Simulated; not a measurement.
# Dielectric response of SiO2 (110) films, part 3 of 6

Wanted: ε of rutile SiO2 (110) by finite fields on slabs, and the band edges against the vacuum where run.

Plane-wave DFT, PBE, built-in PAW (the session's first sound run).

So far, gap on the k-mesh (eV): step 2 (relaxation, 12 atoms, units 2) 4.29; step 4 (applied field, field 0.05 V/Å) 4.28; step 5 (applied field, field -0.05 V/Å) 4.28; step 7 (field 0.05 V/Å, other threshold, other force threshold) 4.29; step 8 (field -0.05 V/Å, other threshold, other force threshold) 4.29.

**10. Relaxation, 18 atoms, units 3**

This step: plane-wave DFT, PBE, built-in PAW.

System of this step: SiO2 (110), 3 units. The cell holds 18 atoms: 12 O and 6 Si. Cell: a = 2.670 Å, b = 5.911 Å, c = 26.205 Å, α = 90.0°, β = 90.0°, γ = 90.0°. It derives from SiO2 (rutile SiO2). Vacuum lies along c.

The next thickness, treated alike, so that differences show the interior and the faces cancel.

The input, input.yaml:

```yaml
crystal:
  lattice:
    - [2.67, 0.0, 0.0]
    - [0.0, 5.91141269, 0.0]
    - [0.0, 0.0, 26.2050408147]
  atoms:
    - { symbol: O, position: [0.0, 0.5, 0.3434453723] }
    - { symbol: Si, position: [0.0, 0.0, 0.3872084815] }
    - { symbol: Si, position: [0.5, 0.5, 0.3872084815] }
    - { symbol: O, position: [0.5, 0.806, 0.3872084815] }
    - { symbol: O, position: [0.5, 0.194, 0.3872084815] }
    - { symbol: O, position: [0.0, 0.5, 0.4309715907] }
    - { symbol: O, position: [0.0, 0.0, 0.4562368908] }
    - { symbol: Si, position: [0.0, 0.5, 0.5] }
    - { symbol: Si, position: [0.5, 0.0, 0.5] }
    - { symbol: O, position: [0.5, 0.306, 0.5] }
    - { symbol: O, position: [0.5, 0.694, 0.5] }
    - { symbol: O, position: [0.0, 0.0, 0.5437631092] }
    - { symbol: O, position: [0.0, 0.5, 0.5690284093] }
    - { symbol: Si, position: [0.0, 0.0, 0.6127915185] }
    - { symbol: Si, position: [0.5, 0.5, 0.6127915185] }
    - { symbol: O, position: [0.5, 0.806, 0.6127915185] }
    - { symbol: O, position: [0.5, 0.194, 0.6127915185] }
    - { symbol: O, position: [0.0, 0.5, 0.6565546277] }
kpoints:
  mp_grid: { grid: [10, 6, 1] }
hamiltonian:
  xc: pbe
scf:
  occupations: { method: fixed }
  convergence: { dr2_threshold: 1.0e-09 }
efield:
  axis: 3
  dipole_correction: true
  ramp_position: 0.97
  ramp_width: 0.06
relax:
  f_tol: 0.003
  max_steps: 100
output:
  write_potential: true
  write_density: true
  volumetric_format: npy
```

Run with:

```bash
dft run input.yaml --threads 4 --pin off --max-ram 16384MiB --backend cpu --events-out ev --progress --plain --runs-dir out
```

Numbers of over 12 decimals in the logs are rounded to 6 here.

The program printed:

```text
[...]
Crystal: 18 atoms, lattice volume = 413.607 Å³
Basis set: ecut = 420 eV, 8129 PW (Γ), exchange–correlation on 36×80×360 points (8 copies of the dense FFT grid, shifted against one another)
Bands: 66, of which v1, the nominal top of the filled ones, is band 48 counted from 1 (47 counted from 0)
Symmetry: 4 space group operations
k-points: 24 of 60
[...]
- { symbol: O, position: [0.5, 0.699260, 0.500000] }
    - { symbol: O, position: [0.0, 0, 0.544134] }
    - { symbol: O, position: [0.0, 0.5, 0.569826] }
    - { symbol: Si, position: [0.0, 0, 0.609411] }
    - { symbol: Si, position: [0.5, 0.5, 0.620564] }
    - { symbol: O, position: [0.5, 0.815327, 0.619375] }
    - { symbol: O, position: [0.5, 0.184673, 0.619375] }
    - { symbol: O, position: [0.0, 0.5, 0.659298] }
[key lines of the parts left out:]
SCF converged after 5 iterations
Free energy (F): -10638.685780 eV
Fermi energy:    -1.421541 eV
Dipole field:    D = 0.000000 V/Å  (p = 0.000000 e·Å, saw-weighted, corrected)
Work function:   Φ+ = 7.7387 eV   Φ− = 7.7387 eV
```

It took 97 s on 4 threads of Arm Neoverse V2, shared host; peak memory 1.1 GiB; 6.4 min of CPU time.

Step by step:

| step | energy less that of the first step (eV) | largest force component (eV/Å) |
| --- | --- | --- |
| 1 | 0.0000 | 4.9613 |
| 2 | -1.2362 | 3.4920 |
| 3 | -1.9872 | 0.6990 |
| 4 | -1.8485 | 1.5763 |
| 5 | -2.0221 | 0.1152 |
| 6 | -2.0227 | 0.0124 |
| 7 | -2.0227 | 0.0037 |
| 8 | -2.0227 | 0.0002 |

Relaxation step 4 was tried and not accepted.

Forces are held to the 4 operations that the run works with; a distortion that breaks them can't arise in this run.

The atoms that moved most (Å):

| atom | dx | dy | dz | length |
| --- | --- | --- | --- | --- |
| Si3 | 0.000 | 0.000 | -0.204 | 0.204 |
| Si15 | 0.000 | 0.000 | 0.204 | 0.204 |
| O4 | 0.000 | 0.055 | -0.173 | 0.181 |
| O5 | 0.000 | -0.055 | -0.173 | 0.181 |
| O16 | 0.000 | 0.055 | 0.173 | 0.181 |
| O17 | 0.000 | -0.055 | 0.173 | 0.181 |
| Si14 | 0.000 | 0.000 | -0.089 | 0.089 |
| Si2 | 0.000 | 0.000 | 0.089 | 0.089 |

The relaxation took 8 steps and lowered the energy by 2.0 eV; the largest force on the free atoms ends at 2.0e-4 eV/Å.

The gap is 3.66 eV, with the valence edge 7.74 eV and the conduction edge 4.08 eV under the upper vacuum level.

**11. The relaxed film, single point, 18 atoms, units 3**

The next thickness, treated alike, so that differences show the interior and the faces cancel.

The input, input.yaml:

```yaml
crystal:
  lattice:
    - [2.67, 0.0, 0.0]
    - [0.0, 5.91141269, 0.0]
    - [0.0, 0.0, 26.2050408147]
  atoms:
    - { symbol: O, position: [0.0, 0.5, 0.3407017832] }
    - { symbol: Si, position: [0.0, 0.0, 0.390588765] }
    - { symbol: Si, position: [0.5, 0.5, 0.3794362984] }
    - { symbol: O, position: [0.5, 0.8153269276, 0.3806254159] }
    - { symbol: O, position: [0.5, 0.1846730724, 0.3806254159] }
    - { symbol: O, position: [0.0, 0.5, 0.4301742689] }
    - { symbol: O, position: [0.0, 0.0, 0.4558660648] }
    - { symbol: Si, position: [0.0, 0.5, 0.5] }
    - { symbol: Si, position: [0.5, 0.0, 0.5000000001] }
    - { symbol: O, position: [0.5, 0.3007395013, 0.5000000002] }
    - { symbol: O, position: [0.5, 0.6992604987, 0.5000000002] }
    - { symbol: O, position: [0.0, 0.0, 0.5441339355] }
    - { symbol: O, position: [0.0, 0.5, 0.5698257311] }
    - { symbol: Si, position: [0.0, 0.0, 0.6094112348] }
    - { symbol: Si, position: [0.5, 0.5, 0.6205637015] }
    - { symbol: O, position: [0.5, 0.8153269277, 0.6193745838] }
    - { symbol: O, position: [0.5, 0.1846730723, 0.6193745838] }
    - { symbol: O, position: [0.0, 0.5, 0.6592982167] }
kpoints:
  mp_grid: { grid: [10, 6, 1] }
hamiltonian:
  xc: pbe
scf:
  occupations: { method: fixed }
  convergence: { dr2_threshold: 1.0e-09 }
efield:
  axis: 3
  dipole_correction: true
  ramp_position: 0.97
  ramp_width: 0.06
output:
  eigenvalues: true
  write_potential: true
  write_density: true
  volumetric_format: npy
  elf: true
```

The program printed:

```text
[...]
Crystal: 18 atoms, lattice volume = 413.607 Å³
Basis set: ecut = 420 eV, 8129 PW (Γ)
Bands: 66, of which v1, the nominal top of the filled ones, is band 48 counted from 1 (47 counted from 0)
Symmetry: 4 space group operations
k-points: 24 of 60
[...]
k-point 1: bands = [... 44 lower, -2.3638, -2.1140, -1.6153, -1.5240, 2.3704, 2.5852, 4.2823, 5.4061, ... 14 higher]
  k-point 2: bands = [... 44 lower, -2.3447, -2.2868, -1.8425, -1.7537, 2.6064, 2.7349, 4.6914, 5.3911, ... 14 higher]
  k-point 23: bands = [... 44 lower, -2.2306, -2.0564, -1.9010, -1.8326, 3.6777, 3.6855, 5.8007, 6.1687, ... 14 higher]
[key lines of the parts left out:]
SCF converged after 10 iterations
Free energy (F): -10638.686260 eV
Fermi energy:    -1.421497 eV
Dipole field:    D = 0.000000 V/Å  (p = 0.000000 e·Å, saw-weighted, corrected)
Work function:   Φ+ = 7.7386 eV   Φ− = 7.7386 eV
```

Run time: 22 s. Hardware: 4 threads; peak memory 1.2 GiB.

The gap is 3.66 eV, with the valence edge 7.74 eV and the conduction edge 4.08 eV under the upper vacuum level.

**12. Single point, 18 atoms, units 3, field 0.05 V/Å**

Changes to input.yaml since step 11:

```diff
@@ -30,3 +30,3 @@
   occupations: { method: fixed }
-  convergence: { dr2_threshold: 1.0e-09 }
+  convergence: { dr2_threshold: 1.0e-10 }
 efield:
@@ -36,4 +36,4 @@
   ramp_width: 0.06
+  amplitude: 0.05
 output:
-  eigenvalues: true
   write_potential: true
@@ -41,2 +41 @@
   volumetric_format: npy
-  elf: true
```

The program printed:

```text
[...]
Crystal: 18 atoms, lattice volume = 413.607 Å³
Basis set: ecut = 420 eV, 8129 PW (Γ)
Bands: 66, of which v1, the nominal top of the filled ones, is band 48 counted from 1 (47 counted from 0)
Symmetry: 4 space group operations
k-points: 24 of 60
[...]
k-point 0: bands = [... 44 lower, -2.3911, -2.0211, -1.5255, -1.3969, 2.2316, 2.5205, 4.1233, 5.3576, ... 14 higher]
  k-point 1: bands = [... 44 lower, -2.3567, -2.1135, -1.6373, -1.5015, 2.3597, 2.5956, 4.2821, 5.4015, ... 14 higher]
  k-point 2: bands = [... 44 lower, -2.3436, -2.2815, -1.8648, -1.7307, 2.5895, 2.7515, 4.6912, 5.3901, ... 14 higher]
  k-point 23: bands = [... 44 lower, -2.2458, -2.0412, -1.9294, -1.8041, 3.6302, 3.7328, 5.8004, 6.1686, ... 14 higher]
[key lines of the parts left out:]
SCF converged after 13 iterations
Free energy (F): -10638.687013 eV
Fermi energy:    -1.396862 eV
Dipole field:    D = 0.013190 V/Å  (p = 0.030149 e·Å, saw-weighted, corrected)
```

Wall time 25 s (4 threads); peak memory 1.2 GiB; 100 s of CPU time.

The dipole is 0.0301 e·Å, and the gap on the mesh 3.628 eV.

**13. Atoms held, 18 atoms, units 3, field -0.05 V/Å**

Changes to input.yaml since step 12:

```diff
@@ -36,3 +36,3 @@
   ramp_width: 0.06
-  amplitude: 0.05
+  amplitude: -0.05
 output:
```

The program printed:

```text
[...]
Crystal: 18 atoms, lattice volume = 413.607 Å³
Basis set: ecut = 420 eV, 8129 PW (Γ)
Bands: 66, of which v1, the nominal top of the filled ones, is band 48 counted from 1 (47 counted from 0)
Symmetry: 4 space group operations
k-points: 24 of 60
[...]
k-point 0: bands = [... 44 lower, -2.3911, -2.0211, -1.5255, -1.3969, 2.2316, 2.5205, 4.1233, 5.3576, ... 14 higher]
  k-point 1: bands = [... 44 lower, -2.3567, -2.1135, -1.6373, -1.5015, 2.3597, 2.5956, 4.2821, 5.4015, ... 14 higher]
  k-point 2: bands = [... 44 lower, -2.3436, -2.2815, -1.8648, -1.7307, 2.5895, 2.7515, 4.6912, 5.3901, ... 14 higher]
  k-point 23: bands = [... 44 lower, -2.2458, -2.0412, -1.9294, -1.8041, 3.6302, 3.7328, 5.8004, 6.1686, ... 14 higher]
[key lines of the parts left out:]
SCF converged after 13 iterations
Free energy (F): -10638.687013 eV
Fermi energy:    -1.396862 eV
Dipole field:    D = -0.013190 V/Å  (p = -0.030149 e·Å, saw-weighted, corrected)
```

Elapsed: 25 s, on 4 threads; peak memory 1.2 GiB; 99 s of CPU time.

The dipole is -0.0301 e·Å, and the gap on the mesh 3.628 eV.

**14. Response with the atoms held, 18 atoms, units 3**

This step: plane-wave DFT, PBE, built-in PAW; response to a field along the normal, atoms held.

Local field over the applied field, running mean. From the potentials at -0.05 and 0.05 V/Å; running mean over 2.956 Å, taken twice. The local field over applied field by z:

| z (Å) | local field over applied field |
| --- | --- |
| 4 | 1.000 |
| 6 | 0.970 |
| 8 | 0.708 |
| 10 | 0.353 |
| 12 | 0.279 |
| 14 | 0.280 |
| 16 | 0.333 |
| 18 | 0.667 |
| 20 | 0.958 |
| 22 | 0.999 |

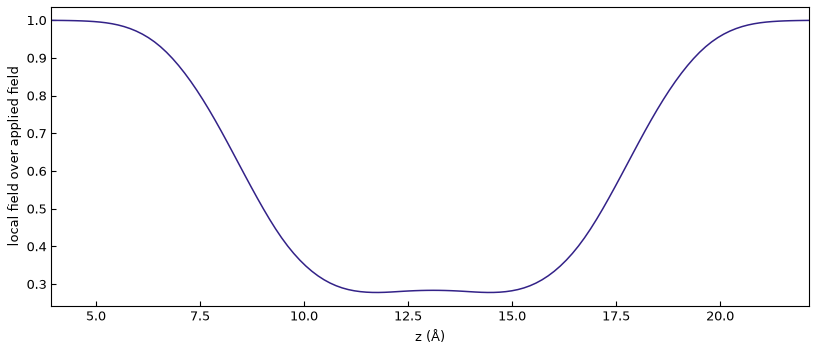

Local field over applied field, plotted against z.

The induced dipole is that of a conductor 6.91 Å thick.

**15. Relaxation, 24 atoms, units 4**

This step: plane-wave DFT, PBE, built-in PAW.

System of this step: SiO2 (110), 4 units. The cell holds 24 atoms: 16 O and 8 Si. Cell: a = 2.670 Å, b = 5.911 Å, c = 29.161 Å, α = 90.0°, β = 90.0°, γ = 90.0°. It derives from SiO2 (rutile SiO2). Vacuum lies along c.

The next thickness, treated alike, so that differences show the interior and the faces cancel.

The input, input.yaml:

```yaml
crystal:
  lattice:
    - [2.67, 0.0, 0.0]
    - [0.0, 5.91141269, 0.0]
    - [0.0, 0.0, 29.1607471601]
  atoms:
    - { symbol: O, position: [0.0, 0.5, 0.3086340672] }
    - { symbol: Si, position: [0.0, 0.0, 0.3479613882] }
    - { symbol: Si, position: [0.5, 0.5, 0.3479613882] }
    - { symbol: O, position: [0.5, 0.806, 0.3479613882] }
    - { symbol: O, position: [0.5, 0.194, 0.3479613882] }
    - { symbol: O, position: [0.0, 0.5, 0.3872887091] }
    - { symbol: O, position: [0.0, 0.0, 0.4099931418] }
    - { symbol: Si, position: [0.0, 0.5, 0.4493204627] }
    - { symbol: Si, position: [0.5, 0.0, 0.4493204627] }
    - { symbol: O, position: [0.5, 0.306, 0.4493204627] }
    - { symbol: O, position: [0.5, 0.694, 0.4493204627] }
    - { symbol: O, position: [0.0, 0.0, 0.4886477837] }
    - { symbol: O, position: [0.0, 0.5, 0.5113522163] }
    - { symbol: Si, position: [0.0, 0.0, 0.5506795373] }
    - { symbol: Si, position: [0.5, 0.5, 0.5506795373] }
    - { symbol: O, position: [0.5, 0.806, 0.5506795373] }
    - { symbol: O, position: [0.5, 0.194, 0.5506795373] }
    - { symbol: O, position: [0.0, 0.5, 0.5900068582] }
    - { symbol: O, position: [0.0, 0.0, 0.6127112909] }
    - { symbol: Si, position: [0.0, 0.5, 0.6520386118] }
    - { symbol: Si, position: [0.5, 0.0, 0.6520386118] }
    - { symbol: O, position: [0.5, 0.306, 0.6520386118] }
    - { symbol: O, position: [0.5, 0.694, 0.6520386118] }
    - { symbol: O, position: [0.0, 0.0, 0.6913659328] }
kpoints:
  mp_grid: { grid: [10, 6, 1] }
hamiltonian:
  xc: pbe
scf:
  occupations: { method: fixed }
  convergence: { dr2_threshold: 1.0e-09 }
efield:
  axis: 3
  dipole_correction: true
  ramp_position: 0.97
  ramp_width: 0.06
relax:
  f_tol: 0.003
  max_steps: 100
output:
  write_potential: true
  write_density: true
  volumetric_format: npy
```

The program printed:

```text
[...]
Crystal: 24 atoms, lattice volume = 460.258 Å³
Basis set: ecut = 420 eV, 9051 PW (Γ), exchange–correlation on 36×80×400 points (8 copies of the dense FFT grid, shifted against one another)
Bands: 88, of which v1, the nominal top of the filled ones, is band 64 counted from 1 (63 counted from 0)
Symmetry: 4 space group operations
k-points: 24 of 60
[...]
- { symbol: Si, position: [0, 0.0, 0.556394] }
    - { symbol: Si, position: [0.5, 0.5, 0.548610] }
[...]
- { symbol: O, position: [0, 0.0, 0.616640] }
    - { symbol: Si, position: [0, 0.5, 0.648631] }
    - { symbol: Si, position: [0.5, 0.0, 0.662465] }
    - { symbol: O, position: [0.5, 0.314852, 0.658886] }
    - { symbol: O, position: [0.5, 0.685148, 0.658886] }
    - { symbol: O, position: [0, 0.0, 0.697006] }
[key lines of the parts left out:]
SCF converged after 6 iterations
Free energy (F): -14185.985822 eV
Fermi energy:    -0.393575 eV
Dipole field:    D = -0.000000 V/Å  (p = -0.000000 e·Å, saw-weighted, corrected)
Work function:   Φ+ = 7.9969 eV   Φ− = 7.9969 eV
```

It took 2.9 min on 4 threads; peak memory 1.4 GiB; 11 min of CPU time.

Step by step:

| step | energy less that of the first step (eV) | largest force component (eV/Å) |
| --- | --- | --- |
| 1 | 0.0000 | 4.9785 |
| 2 | -1.3838 | 3.6053 |
| 3 | -2.2432 | 0.8001 |
| 4 | -2.3121 | 0.5778 |
| 5 | -2.3471 | 0.2125 |
| 6 | -2.3499 | 0.0495 |
| 7 | -2.3501 | 0.0063 |
| 8 | -2.3501 | 0.0011 |

The run keeps the 4 symmetry operations that it works with, so distortions that break them were not tested.

The atoms that moved most (Å):

| atom | dx | dy | dz | length |
| --- | --- | --- | --- | --- |
| Si3 | 0.000 | 0.000 | -0.304 | 0.304 |
| Si21 | 0.000 | 0.000 | 0.304 | 0.304 |
| O23 | 0.000 | -0.052 | 0.200 | 0.206 |
| O22 | 0.000 | 0.052 | 0.200 | 0.206 |
| O4 | 0.000 | 0.052 | -0.200 | 0.206 |
| O5 | 0.000 | -0.052 | -0.200 | 0.206 |
| Si8 | 0.000 | 0.000 | -0.167 | 0.167 |
| Si14 | 0.000 | 0.000 | 0.167 | 0.167 |

The relaxation took 8 steps and lowered the energy by 2.4 eV; the largest force on the free atoms ends at 0.0011 eV/Å.

The gap is 4.09 eV, with the valence edge 8.00 eV and the conduction edge 3.90 eV under the upper vacuum level.

**16. Single point on the relaxed film, 24 atoms, units 4**

The next thickness, treated alike, so that differences show the interior and the faces cancel.

The input, input.yaml:

```yaml
crystal:
  lattice:
    - [2.67, 0.0, 0.0]
    - [0.0, 5.91141269, 0.0]
    - [0.0, 0.0, 29.1607471601]
  atoms:
    - { symbol: O, position: [0.0, 0.5, 0.3029943542] }
    - { symbol: Si, position: [0.0, 0.0, 0.3513686799] }
    - { symbol: Si, position: [0.5, 0.5, 0.3375349795] }
    - { symbol: O, position: [0.5, 0.8148517565, 0.3411138362] }
    - { symbol: O, position: [0.5, 0.1851482435, 0.3411138362] }
    - { symbol: O, position: [0.0, 0.5, 0.3833599256] }
    - { symbol: O, position: [0.0, 0.0, 0.4096736747] }
    - { symbol: Si, position: [0.0, 0.5, 0.4436064783] }
    - { symbol: Si, position: [0.5, 0.0, 0.4513896117] }
    - { symbol: O, position: [0.5, 0.3049034156, 0.4475532173] }
    - { symbol: O, position: [0.5, 0.6950965844, 0.4475532173] }
    - { symbol: O, position: [0.0, 0.0, 0.4894628857] }
    - { symbol: O, position: [0.0, 0.5, 0.5105371144] }
    - { symbol: Si, position: [0.0, 0.0, 0.5563935215] }
    - { symbol: Si, position: [0.5, 0.5, 0.5486103884] }
    - { symbol: O, position: [0.5, 0.8049034155, 0.5524467825] }
    - { symbol: O, position: [0.5, 0.1950965845, 0.5524467825] }
    - { symbol: O, position: [0.0, 0.5, 0.5903263256] }
    - { symbol: O, position: [0.0, 0.0, 0.6166400743] }
    - { symbol: Si, position: [0.0, 0.5, 0.6486313203] }
    - { symbol: Si, position: [0.5, 0.0, 0.6624650203] }
    - { symbol: O, position: [0.5, 0.3148517565, 0.6588861641] }
    - { symbol: O, position: [0.5, 0.6851482435, 0.6588861641] }
    - { symbol: O, position: [0.0, 0.0, 0.6970056455] }
kpoints:
  mp_grid: { grid: [10, 6, 1] }
hamiltonian:
  xc: pbe
scf:
  occupations: { method: fixed }
  convergence: { dr2_threshold: 1.0e-09 }
efield:
  axis: 3
  dipole_correction: true
  ramp_position: 0.97
  ramp_width: 0.06
output:
  eigenvalues: true
  write_potential: true
  write_density: true
  volumetric_format: npy
```

The program printed:

```text
[...]
Crystal: 24 atoms, lattice volume = 460.258 Å³
Basis set: ecut = 420 eV, 9051 PW (Γ)
Bands: 88, of which v1, the nominal top of the filled ones, is band 64 counted from 1 (63 counted from 0)
Symmetry: 4 space group operations
k-points: 24 of 60
[...]
k-point 1: bands = [... 60 lower, -1.2943, -0.9541, -0.5491, -0.4973, 3.8296, 3.9206, 5.3902, 6.1225, ... 20 higher]
  k-point 2: bands = [... 60 lower, -1.3835, -1.1789, -0.7770, -0.7353, 4.0660, 4.1006, 5.7699, 6.3301, ... 20 higher]
  k-point 23: bands = [... 60 lower, -1.1120, -1.1120, -0.8258, -0.8258, 5.1899, 5.1899, 7.1536, 7.1536, ... 20 higher]
[key lines of the parts left out:]
SCF converged after 10 iterations
Free energy (F): -14185.986242 eV
Fermi energy:    -0.393483 eV
Dipole field:    D = 0.000000 V/Å  (p = 0.000000 e·Å, saw-weighted, corrected)
Work function:   Φ+ = 7.9968 eV   Φ− = 7.9968 eV
```

The job ended after 38 s (4 threads; peak memory 1.7 GiB).

The gap is 4.09 eV, with the valence edge 8.00 eV and the conduction edge 3.90 eV under the upper vacuum level.

**17. Atoms held, 24 atoms, units 4, field 0.05 V/Å**

Changes to input.yaml since step 16:

```diff
@@ -36,3 +36,3 @@
   occupations: { method: fixed }
-  convergence: { dr2_threshold: 1.0e-09 }
+  convergence: { dr2_threshold: 1.0e-10 }
 efield:
@@ -42,4 +42,4 @@
   ramp_width: 0.06
+  amplitude: 0.05
 output:
-  eigenvalues: true
   write_potential: true
```

The program printed:

```text
[...]
Crystal: 24 atoms, lattice volume = 460.258 Å³
Basis set: ecut = 420 eV, 9051 PW (Γ)
Bands: 88, of which v1, the nominal top of the filled ones, is band 64 counted from 1 (63 counted from 0)
Symmetry: 4 space group operations
k-points: 24 of 60
[...]
k-point 0: bands = [... 60 lower, -1.1721, -0.8387, -0.4892, -0.3415, 3.6707, 3.8571, 5.2354, 5.9803, ... 20 higher]
  k-point 1: bands = [... 60 lower, -1.2970, -0.9506, -0.5975, -0.4474, 3.7924, 3.9573, 5.3892, 6.1224, ... 20 higher]
  k-point 2: bands = [... 60 lower, -1.3548, -1.1710, -0.8302, -0.6808, 4.0110, 4.1553, 5.7688, 6.3298, ... 20 higher]
  k-point 23: bands = [... 60 lower, -1.1891, -1.0353, -0.9022, -0.7490, 5.1172, 5.2625, 7.1433, 7.1629, ... 20 higher]
[key lines of the parts left out:]
SCF converged after 13 iterations
Free energy (F): -14185.987231 eV
Fermi energy:    -0.341508 eV
Dipole field:    D = 0.015559 V/Å  (p = 0.039575 e·Å, saw-weighted, corrected)
```

Elapsed: 43 s, on 4 threads; peak memory 1.7 GiB; 2.8 min of CPU time.

The dipole is 0.0396 e·Å, and the gap on the mesh 4.012 eV.

**18. Single point, 24 atoms, units 4, field -0.05 V/Å**

Changes to input.yaml since step 17:

```diff
@@ -42,3 +42,3 @@
   ramp_width: 0.06
-  amplitude: 0.05
+  amplitude: -0.05
 output:
```

The program printed:

```text
[...]
Crystal: 24 atoms, lattice volume = 460.258 Å³
Basis set: ecut = 420 eV, 9051 PW (Γ)
Bands: 88, of which v1, the nominal top of the filled ones, is band 64 counted from 1 (63 counted from 0)
Symmetry: 4 space group operations
k-points: 24 of 60
[...]
k-point 0: bands = [... 60 lower, -1.1721, -0.8387, -0.4892, -0.3415, 3.6707, 3.8571, 5.2354, 5.9803, ... 20 higher]
  k-point 1: bands = [... 60 lower, -1.2970, -0.9506, -0.5975, -0.4474, 3.7924, 3.9573, 5.3892, 6.1224, ... 20 higher]
  k-point 2: bands = [... 60 lower, -1.3548, -1.1710, -0.8302, -0.6808, 4.0110, 4.1553, 5.7688, 6.3298, ... 20 higher]
  k-point 23: bands = [... 60 lower, -1.1891, -1.0353, -0.9022, -0.7490, 5.1172, 5.2625, 7.1433, 7.1629, ... 20 higher]
[key lines of the parts left out:]
SCF converged after 13 iterations
Free energy (F): -14185.987231 eV
Fermi energy:    -0.341509 eV
Dipole field:    D = -0.015559 V/Å  (p = -0.039575 e·Å, saw-weighted, corrected)
```

Run time: 43 s. Hardware: 4 threads; peak memory 1.7 GiB; 2.8 min of CPU time.

The dipole is -0.0396 e·Å, and the gap on the mesh 4.012 eV.

[end of part 3 of 6]

[Logs are printed without paths, hosts, clocks, repeated set-up lines and the standing remarks that a program may print on its own settings, such as how far it seeks lower states.]

[Hosts, paths, dates, database ids (printed as entryN), source tags and the programs' standing remarks are cut or masked in the printed files.]

[Maps of the electrostatic potential energy from the program leave out the sawtooth potential of an applied field or a dipole correction, so their vacuum need not be flat; planar profiles and work functions include it.]
